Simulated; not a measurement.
System: Sn.

Input file:

```
crystal:
  lattice:
    - [0.0426979771, 3.3271577576, 3.3271577576]
    - [3.3271577576, 0.0426979771, 3.3271577576]
    - [3.3271577576, 3.3271577576, 0.0426979771]
  atoms:
    - { symbol: Sn, position: [0.0010605852, 0.0010605852, 0.0010605852] }
    - { symbol: Sn, position: [0.2489394148, 0.2489394148, 0.2489394148] }
kpoints:
  mp_grid: { grid: [6, 6, 6] }
  band_path:
    path:
      - [0.0, 0.0, 0.0]
      - [0.5, 0.0, 0.5]
      - [0.625, 0.25, 0.625]
      - [0.375, 0.375, 0.75]
      - [0.5, 0.5, 0.5]
      - [0.5, 0.25, 0.75]
    npoints: 1
hamiltonian:
  xc: r2scan
scf:
  occupations: { method: fermi_dirac, width: 0.02 }
  n_extra_bands: 4
output:
  forces: true
  stress: true
  eigenvalues: true
  write_density: true
  write_potential: true
  elf: true
  volumetric_format: npy
```

Command:

```sh
dft run input.yaml --threads 4 --pin off --max-ram 3686MiB --backend cpu --events-out ev --progress --plain --runs-dir out
```

Below, planes, directions and counts refer to the conventional cell (a = 4.64 Å, b = 4.64 Å, c = 11.60 Å, α = 90.00°, β = 90.00°, γ = 120.00°).

Space group R-3m; started from the diamond prototype, which need not be the ambient phase; changed on purpose from its base cell (shear 111 strain +1.9%).

The calculation used an electronic-structure code, DFT, r2SCAN, plane waves, PAW.

Predict the valence pseudo-density and electron localisation function between the atoms.

Sn–Sn (2.88 Å): ρ is about 0.34 e/Å³ halfway; the ELF peaks at about 0.70 between the atoms.

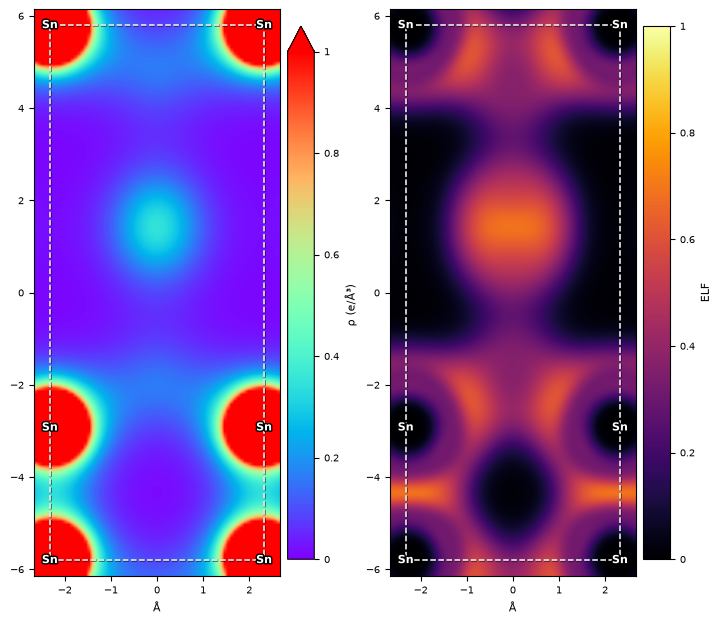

Computed valence pseudo-density and electron localisation function on the (010) plane of the conventional cell, in this order. 

In a PAW calculation such maps are meaningful between the atoms, not at the nuclei.

Cost: the r2SCAN single point behind this (2 atoms in its input) took 3 s of wall time on 4 threads (processor not recorded). The program was a development build.
